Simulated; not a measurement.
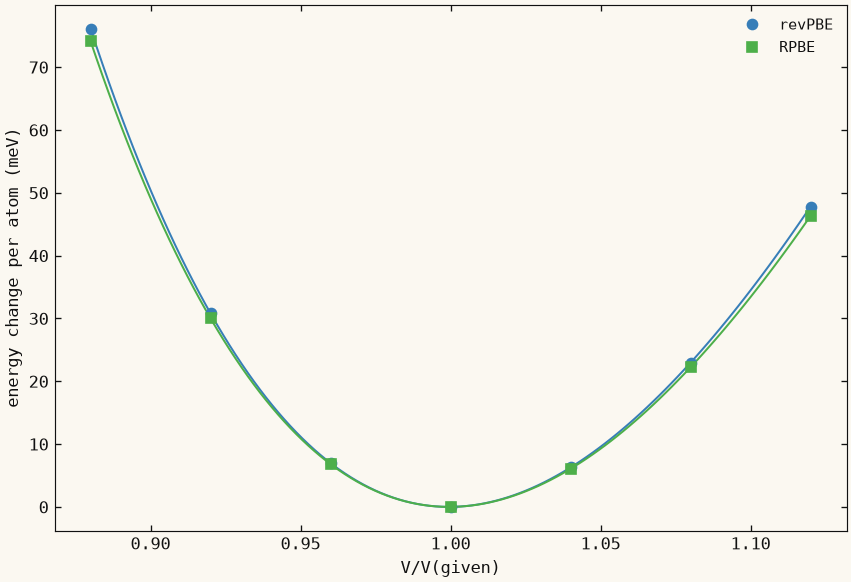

The plot gives the computed energy change per atom against V/V(given), with one curve for each functional, for Cu (space group Pm-3m).

How it was computed, with an electronic-structure code: plane-wave DFT, scalar-relativistic PAW made under PBE with cores redone for the functional, no dispersion; the given relaxed cell is scaled uniformly, energy at zero smearing counts from the unscaled cell, pressure at the given Fermi-Dirac smearing is positive in compression. All runs: no spin polarisation.

- wave cutoff: 420 eV
- smearing width: 0.1 eV
- k mesh: 14×14×14

V(given) differs: revPBE 14.35 Å³/atom, RPBE 14.51 Å³/atom.

### Order the curves by fitted bulk modulus, smallest first.

RPBE 88.6, revPBE 92.3 GPa.

Timing: 14 timed runs behind this needed 0.82 to 1.4 s of wall time each (median 1 s), on 2 threads of Intel Xeon Platinum 8259CL (Skylake/Cascade Lake), where recorded. Some hosts were shared, and the program was a development build.
